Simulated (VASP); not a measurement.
```xyz
2
Lattice="4.0403 0.0000 0.0000 0.0000 4.0403 0.0000 0.0000 0.0000 4.0403" Properties=species:S:1:pos:R:3 pbc="T T T"
Y     0.0000    0.0000    0.0000
Y     2.0201    2.0201    2.0201
```

Space group Im-3m; a generated structure, not necessarily the stable one.

Method: Kohn-Sham DFT of a periodic cell, PBE, VASP PAW PBE potentials, recommended in VASP.

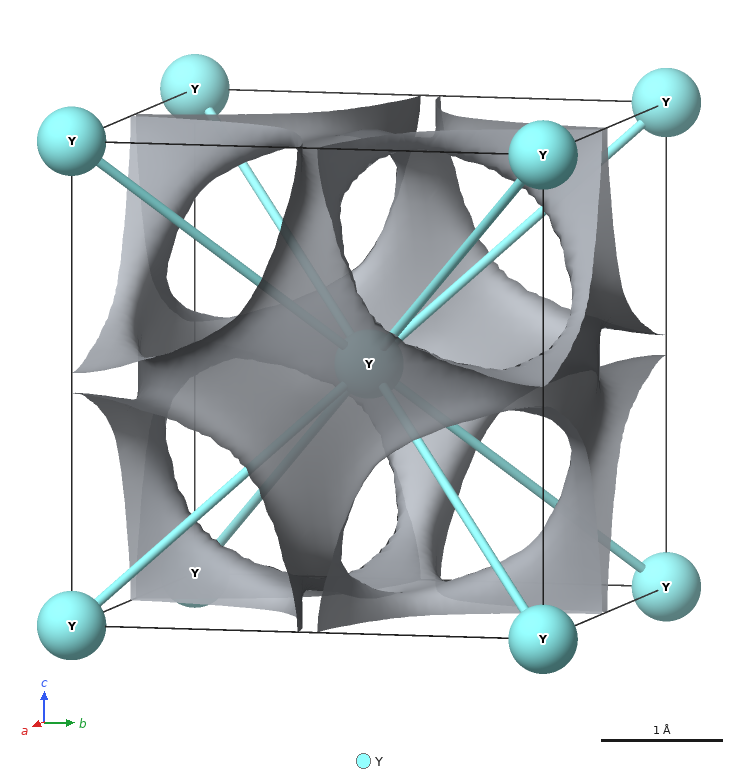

Y. Isosurface of the ELF at 0.55 (grey), seen slightly off an axis. Only the valence region is drawn (cores and ρ < 0.01 e/Å³ removed). Sticks mark near contacts.

> What do the ELF domains correspond to?

At this value the surface marks out one network that runs through the whole crystal, counted in one cell of 2 atoms. Any copies at cell faces, edges or corners count once. There are no localised bonds or lone pairs at this value.

Values along the shortest contacts:
Y–Y (3.50 Å): the ELF is about 0.15 at the midpoint: no shared electron pair shows on this line.

Timing: the PBE single point behind this took 31 s of wall time on one MPI rank of AMD EPYC 9R14 (Zen 4). Command: `mpirun -np 1 vasp_std > vasp.out`. The host was shared with other jobs, which can slow a run.
